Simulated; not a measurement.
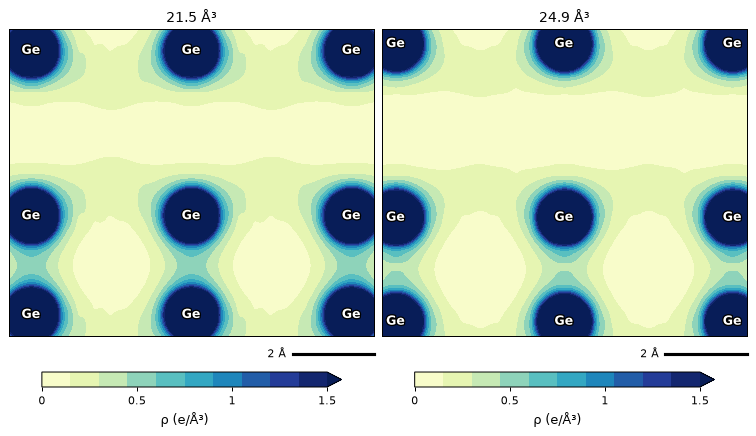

Ge. The valence pseudo-density of cells scaled evenly to different volumes (given per atom above each panel), on the (010) plane of each (indices in the axes of the cell below), at one length scale and on one colour scale.

Started from the lonsdaleite (2H) prototype, which need not be the ambient phase.

Level of theory: DFT, PBE, plane waves, PAW.

The largest cell:

```cif
data_structure
_symmetry_space_group_name_H-M 'P 1'
_symmetry_Int_Tables_number 1
_cell_length_a 4.1175
_cell_length_b 4.1175
_cell_length_c 6.7906
_cell_angle_alpha 90.000
_cell_angle_beta 90.000
_cell_angle_gamma 120.000
_cell_volume 99.70
loop_
_atom_site_label
_atom_site_type_symbol
_atom_site_fract_x
_atom_site_fract_y
_atom_site_fract_z
_atom_site_occupancy
Ge1 Ge 0.33333 0.66667 0.00025 1
Ge2 Ge 0.66667 0.33333 0.50025 1
Ge3 Ge 0.33333 0.66667 0.37475 1
Ge4 Ge 0.66667 0.33333 0.87475 1
```

| volume (Å³/atom) | Ge–Ge contact in the plane (Å) | ρ at its midpoint (e/Å³) | pressure (GPa) | 
| --- | --- | --- | --- |
| 21.47 | 2.416 | 0.529 | 8.1 | 
| 23.50 | 2.493 | ? | ? | 
| 24.93 | 2.543 | 0.434 | −2.3 | 

### What values belong in the row with question marks?

Over the known rows ln ρ falls by 1.56 per Å of Ge–Ge distance (the line through the two), which gives 0.469 e/Å³ at 2.493 Å; the calculation gives 0.470 e/Å³. For the pressure, a straight line in volume between the neighbouring rows gives 2.0 GPa; the calculation gives 0.9, lower because pressure rises ever faster on compression.

Cost: 3 timed runs behind this (PBE single point; inputs of 4 atoms) took 3.6 to 4.4 s of wall time each, on 2 threads of AMD EPYC 7R13 (Zen 3). Launch command: `dft run input.yaml --threads 2 --pin off --max-ram 29491MiB --backend cpu --events-out ev --progress --plain --runs-dir out`. The hosts were shared with other jobs. The program was a development build.
